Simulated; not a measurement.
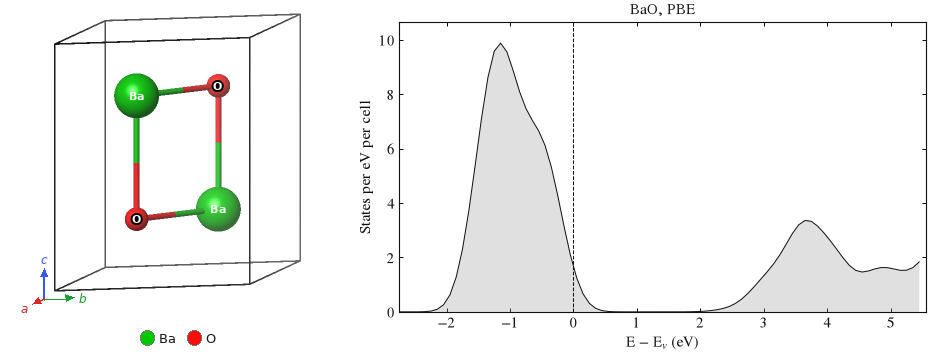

Density of states of BaO, space group P6_3/mmc (No. 194), 4 atoms in the cell, relaxed with r2SCAN (a = 4.537 Å, c = 5.579 Å (hexagonal axes)), beside the structure. Level of theory: PBE, built-in PAW set, no spin polarisation, no spin-orbit coupling, 6×6×6 k mesh, 420 eV cutoff, Fermi-Dirac smearing of 0.02 eV. Energies are counted from the top of the valence band. The DOS curve is built from the levels of the k mesh with Gaussians 0.55 eV wide, which also blur the band edges; ripples of that width can come from the mesh.

There is a gap; over the k points computed it is 2.28 eV (direct to within 0.02 eV). Within the window shown, the tallest peak of the filled states lies 1.1 eV under the valence-band top, at about 9.9 states per eV and cell.

Spin-orbit coupling is left out, which matters for Ba. LDA, GGA and most meta-GGA functionals understate gaps. The usual form of BaO is rocksalt.

The PBE band structure behind this (4 atoms in its input) took 13 s (wall time) on 2 threads (processor not recorded). The command was `dft run input.yaml --threads 2 --pin off --max-ram 2211MiB --backend cpu --events-out ev --progress --plain --runs-dir out`. The program was a development build.
